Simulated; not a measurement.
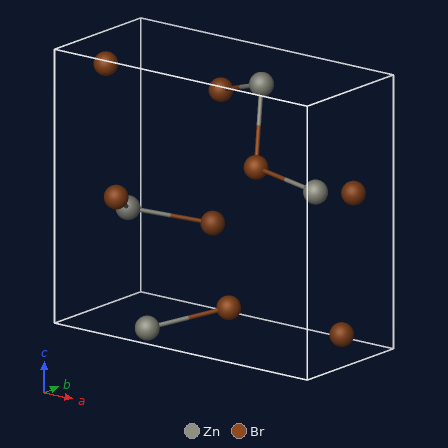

System: ZnBr₂, space group P2_1 (No. 4) (cell built by us, not taken from a database). The picture shows the cell.

Structure:
```yaml
crystal:
  lattice:
    - [7.82524, 0.00000, -0.01015]
    - [0.00000, 6.60931, 0.00000]
    - [-1.21159, 0.00000, 7.76977]
  atoms:
    - { symbol: Zn, position: [0.95658, 0.22377, 0.65207] }
    - { symbol: Zn, position: [0.04342, 0.72377, 0.34793] }
    - { symbol: Zn, position: [0.35923, 0.02251, 0.05427] }
    - { symbol: Zn, position: [0.64077, 0.52251, 0.94573] }
    - { symbol: Br, position: [0.11562, 0.37548, 0.44134] }
    - { symbol: Br, position: [0.88438, 0.87548, 0.55866] }
    - { symbol: Br, position: [0.11870, 0.24766, 0.94396] }
    - { symbol: Br, position: [0.67093, 0.37060, 0.66588] }
    - { symbol: Br, position: [0.32907, 0.87060, 0.33412] }
    - { symbol: Br, position: [0.88130, 0.74766, 0.05604] }
    - { symbol: Br, position: [0.60087, 0.25972, 0.15143] }
    - { symbol: Br, position: [0.39913, 0.75972, 0.84857] }
```

Computed with an electronic-structure code: proper piezoelectric stress tensor of an insulator from Berry phases at small strains, Voigt columns xx yy zz yz xz xy, Cartesian axes of the cell vectors; plane waves with PAW datasets, Γ-centred k mesh. Level: PBE, no spin polarisation.

| setting | value |
| --- | --- |
| wave cutoff | 420 eV |
| k mesh | 4×4×4 |
| occupations | fixed |
| pressure | 0 GPa |
| ions | relaxed |
| strain amplitude | 0.002 |

Describe the result: the piezoelectric tensor e in Voigt notation.

The largest component is e25 = −0.038 C/m². Eight components exceed 1 % of the largest: e14 = 0.034, e16 = 0.007, e21 = 0.026, e22 = −0.011, e23 = −0.018, e25 = −0.038, e34 = 0.009, e36 = −0.027 C/m².

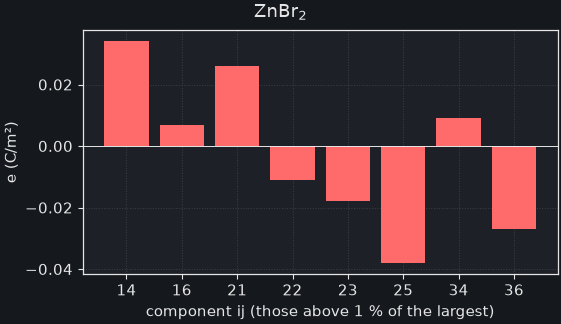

The PBE elastic-constant run behind this (12 atoms in its input) took 10 min of wall time on 4 threads of AMD EPYC 9R45 (Zen 5), with a peak memory of 1.5 GiB. Launch command: `dft run input.yaml --threads 4 --pin off --max-ram 8192MiB --backend cpu --events-out ev --progress --plain --runs-dir out`. The host was shared, and the program was a development build.
